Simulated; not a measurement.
## PbS: single-point calculation

PbS (F-43m, 2 atoms in the cell), computed with DFT, r2SCAN, plane waves, PAW, no spin polarisation.

The structure was built on a prototype by a generator. The geometry comes from this level: r2SCAN. It belongs to a series of runs on one base structure; here: kpoints.mp_grid.shift = [0, 0, 0.5].

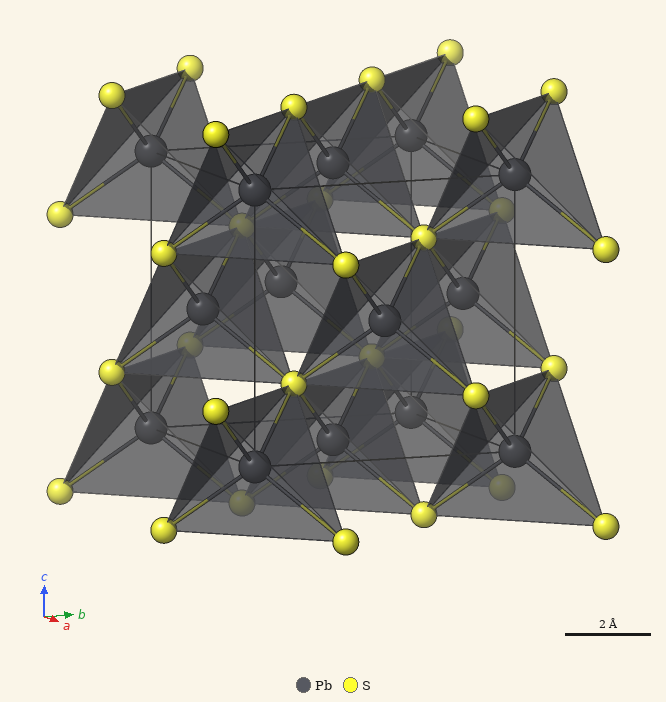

**Figure 1.** The input geometry (polyhedral view of the cell 4 times as large as that of the calculation, set on its symmetry axes, seen slightly off an axis; polyhedra are completed across the faces of the cell).

**Key numbers**

| quantity | value |
| --- | --- |
| outcome | converged |
| space group (tolerance 0.01 Å) | F-43m (216) |
| electrons treated | 20 |
| free energy | −12827.5043 eV |
| Fermi energy | 4.390 eV |
| gap on the k-point mesh | 1.50 eV |
| pressure | −0.01 GPa |
| largest force (length of the vector) | 0.010 eV/Å |
| hardware | 4 threads of Intel Xeon @ 2.50GHz (Skylake/Cascade Lake), 189 GiB of memory available, shared host |
| wall time | 6.7 s (CPU time 9.4 s) |
| peak memory | 0.54 GiB |

**Notes**

Settings noted for this run: kpoints.mp_grid.shift = [0, 0, 0.5]. Warnings of the run: the k-point mesh lowers the symmetry that the run can use. Spin–orbit coupling is left out, which matters for Pb.

**Input file**
```yaml
crystal:
  lattice:
    - [0.0, 3.3009774971, 3.3009774971]
    - [3.3009774971, 0.0, 3.3009774971]
    - [3.3009774971, 3.3009774971, 0.0]
  atoms:
    - { symbol: Pb, position: [0.0, 0.0, 0.0] }
    - { symbol: S, position: [0.25, 0.25, 0.25] }
kpoints:
  mp_grid: { grid: [4, 4, 4], shift: [0, 0, 0.5] }
hamiltonian:
  xc: r2scan
scf:
  occupations: { method: fixed }
  n_extra_bands: 4
output:
  forces: true
  stress: true
  eigenvalues: true
```

Launched with:
```bash
dft run input.yaml --threads 4 --pin off --max-ram 3686MiB --backend cpu --events-out ev --progress --plain --runs-dir out
```

**Log**
```
Warning: crystal.symmetry: narrowed to the stabiliser of the k-point mesh — unitary ops 24 → 6; excluded 18 operations that carry a point of the 4×4×4 mesh (shift [0, 0, 0.5]) off the mesh (the run samples exactly the mesh kpoints.mp_grid names, as under crystal.symmetry.detect: false, and its converged state has the mesh's symmetry, not the crystal's; ε∞, the Born charges and the force constants of a linear response (`dielectric:` by the response, `phonons.method: dfpt`) are averaged over those of the crystal's operations that the state keeps within a tolerance, where `mesh_tensors`, `unaveraged_element` or `gamma_mean_max_change_ev_ang2` stands beside them; a row that `dielectric.field_direction` solves alone is averaged likewise, with nothing beside; a Γ-centred mesh of equal divisions is mapped onto itself by every operation and keeps the whole group, as does a half-shifted one under kpoints.further_shifts: images)
scf.n_extra_bands = 4 over 10 filled bands (N_el = 20.0): the run solves 14 bands
Engine: dft, x86_64-unknown-linux-gnu
Pseudopotentials: kind: paw
Pseudopotential: Pb, paw, valence charge 14, recommended cutoff 500 eV (meta_gga), Pb.paw
Pseudopotential: S, paw, valence charge 6, recommended cutoff 500 eV (meta_gga), S.paw
Functional definition: r2SCAN
  parameter k0 = 0.174
  parameter k1 = 0.065
  parameter a1 = 4.9479
  exchange = r2scan_x(k0 = k0, k1 = k1, a1 = a1)
  correlation = r2scan_c
Crystal: 2 atoms, lattice volume = 71.938 Å³
Basis set: ecut = 500 eV, 1837 PW (Γ), exchange–correlation on 144×144×144 points (64 copies of the dense FFT grid, shifted against one another)
Bands: 14, of which v1, the nominal top of the filled ones, is band 10 counted from 1 (9 counted from 0)
Symmetry: 6 space group operations
k-points: 10 of 64 (time reversal used)
Non-local potential: Pb, projectors of the file, l = 0: 2, l = 1: 2, l = 2: 2, l = 3: 2
Non-local potential: S, projectors of the file, l = 0: 2, l = 1: 2, l = 2: 2
PAW form: soft (Blöchl's): semilocal exchange-correlation on the pseudo side does not see the compensation charge
PAW frozen core: Pb, regenerated for the run's functional (the file was generated under x = pbe(κ = 0.804, μ = 0.2195149727645171), c = pbe(β = 0.06672455060314922))
PAW frozen core: S, regenerated for the run's functional (the file was generated under x = pbe(κ = 0.804, μ = 0.2195149727645171), c = pbe(β = 0.06672455060314922))
PAW one-centre angular grid: Pb, 590 points (default); XC on 160 Gauss nodes
PAW one-centre angular grid: S, 302 points (default); XC on 160 Gauss nodes
Initial density: superposition of atomic densities (neutral atoms: chi_scale 0, normalization atom), corrected by the library's trained network
Initial wavefunctions: pseudopotential atomic-orbital guess
Functional: x = r2scan, c = r2scan; τ floored in thin density (d = 2e-4 eV/Å³)
SCF iter   1: F=—  HF=-12827.502146 eV  |F-HF|=—  |Δ(HF+E_count)|=         —  Δρ=5.43e-3  dr2=2.00e-2  dr2_τ=3.74e-3  ethr=1.77e-3  ⟨swp⟩=4.8  Hψ=718  notcnv=0  defer=12
preconditioner: auto → none  [insulator: Δε(μ)=1.547 eV  Ē_g=15.657 eV  n_scr=14 (ndim 8)  ℏωp=19.6 eV  f_vac=0.122  ε∞_Penn≈2.6]
SCF iter   2: F=—  HF=-12827.504202 eV  |F-HF|=—  |Δ(HF+E_count)|=   2.06e-3  Δρ=1.95e-3  dr2=1.86e-3  dr2_τ=2.00e-4  ethr=9.99e-5  ⟨swp⟩=2.1  Hψ=343  notcnv=0  defer=18
SCF iter   3: F=—  HF=-12827.504286 eV  |F-HF|=—  |Δ(HF+E_count)|=   8.39e-5  Δρ=7.25e-4  dr2=4.80e-4  dr2_τ=2.83e-5  ethr=9.30e-6  ⟨swp⟩=2.7  Hψ=241  notcnv=0  defer=18
SCF iter   4: F=—  HF=-12827.504273 eV  |F-HF|=—  |Δ(HF+E_count)|=   1.33e-5  Δρ=2.48e-4  dr2=5.67e-5  dr2_τ=4.32e-6  ethr=2.40e-6  ⟨swp⟩=2.0  Hψ=201  notcnv=0  defer=19
SCF iter   5: F=—  HF=-12827.504262 eV  |F-HF|=—  |Δ(HF+E_count)|=   1.08e-5  Δρ=4.91e-5  dr2=7.77e-7  dr2_τ=2.87e-8  ethr=2.83e-7  ⟨swp⟩=2.7  Hψ=217  notcnv=0  defer=10
SCF iter   6: F=-12827.504263 eV  HF=-12827.504263 eV  |F-HF|=6.09e-8  |Δ(HF+E_count)|=   7.52e-7  Δρ=8.31e-6  dr2=9.87e-8  dr2_τ=5.42e-9  ethr=5.00e-10  ⟨swp⟩=9.1  Hψ=906  notcnv=0
SCF 1 converged in 6 iterations: F = -12827.504263 eV  dr2 = 9.87e-8
  greatest PAW one-centre occupation: 0.979 electrons in one spin orbital (limit 2), on the Pb atom at site 0 (counted from 0), in its partial waves of l = 2
SCF converged after 6 iterations
Free energy (F): -12827.504263 eV
Harris-Foulkes:  -12827.504263 eV  (|F-HF|=6.09e-8)
Internal energy: -12827.504263 eV  (E = F + TS)
E sigma→0 (E₀):  -12827.504263 eV
Fermi energy:    4.389954 eV
--- Per-component energies (eV) ---
  E_band       = -133.991576
  E_kinetic    = 391.809874
  E_local      = -1567.088113  (includes V_loc(G=0)·N_el)
  E_nonlocal   = 378.917898
  E_hartree    = 614.869392
  E_xc         = -299.845135
  E_vxc        = -239.484476  (∫ρ·V_xc dr)
  E_paw        = -11040.083348  (= ΣΔE_a)
  E_vpaw       = -343.205818  (= ΣTr[D̂ρ^β])
  E_aug_tail   = 0.000020  (compensation charges beyond the density's cutoff)
  E_vtau       = 15.315891  (kinetic-family band-sum trace: ∫τ·v_τ [+ j·A + Jᵃ·Aᵃ] dr)
  E_ewald      = -1306.940586
  E_core_change = 0.855736  (= ΣΔE_core)
  E_smearing   = -0.000000  (= −TS)
  E_closure    = 0.000000  (closes the sum)
  Σ components = -12827.504263   (vs F -12827.504263, Δ=0.00e0)
--- Forces (eV/Å), atoms counted from 1 ---
  atom   1  Pb     0.00568742     0.00568742    -0.00568742
  atom   2  S     -0.00568910    -0.00568910     0.00568910
  max |Σ_I F_I| component: 1.68e-6 eV/Å
--- Stress (GPa, compression-positive) ---
       -0.013517       0.030833      -0.030833
        0.030833      -0.013517      -0.030833
       -0.030833      -0.030833      -0.013517
  P = ⅓ Tr σ = -0.0135 GPa (-0.135 kbar)
--- Band table (eV; the first three rows and the last of 10) ---
  k-point 0: bands = ["-12.6891", "-12.6817", "-12.6817", "-12.6454", "-12.6454", "-8.5084", "-1.7033", "2.6686", "2.6686", "2.8313", "7.1524", "7.4916", "7.4916", "10.7961"]
  k-point 1: bands = ["-12.7137", "-12.6741", "-12.6741", "-12.6421", "-12.6421", "-7.9860", "-3.0308", "2.3077", "2.3077", "2.7250", "8.0059", "8.0059", "8.0080", "11.7886"]
  k-point 2: bands = ["-12.7037", "-12.6759", "-12.6750", "-12.6474", "-12.6425", "-8.2855", "-2.3126", "2.2541", "2.3080", "3.3525", "6.6415", "8.0332", "8.0892", "11.6014"]
  k-point 9: bands = ["-12.7322", "-12.6666", "-12.6587", "-12.6488", "-12.6399", "-7.5994", "-3.6258", "1.1701", "1.6200", "4.3900", "6.8796", "8.3088", "9.7232", "10.8889"]
```

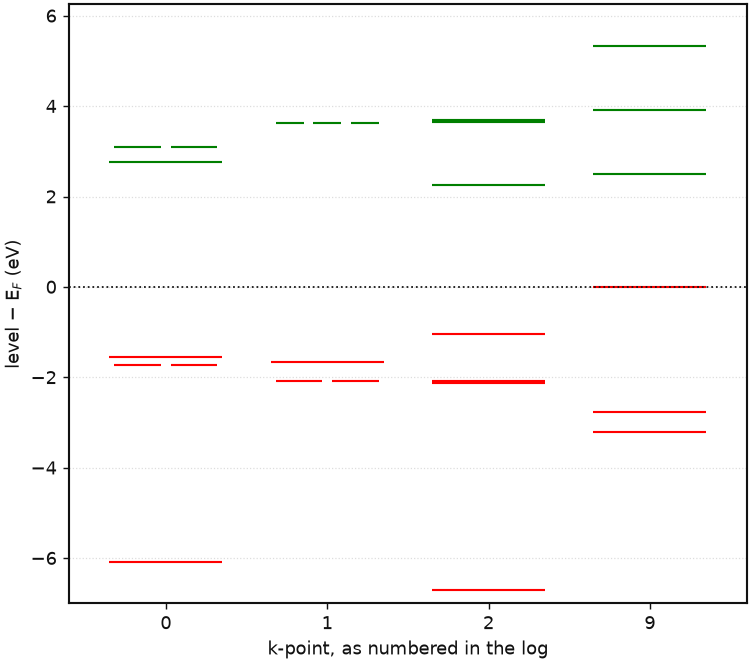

**Figure 2.** Kohn–Sham levels near the Fermi level (dotted) at the few k-points that the log prints; levels within 0.02 eV of each other stand side by side. Among these points the highest filled and lowest empty levels are 2.25 eV apart; the gap on the full mesh, 1.50 eV, has an edge at a point that isn't printed.
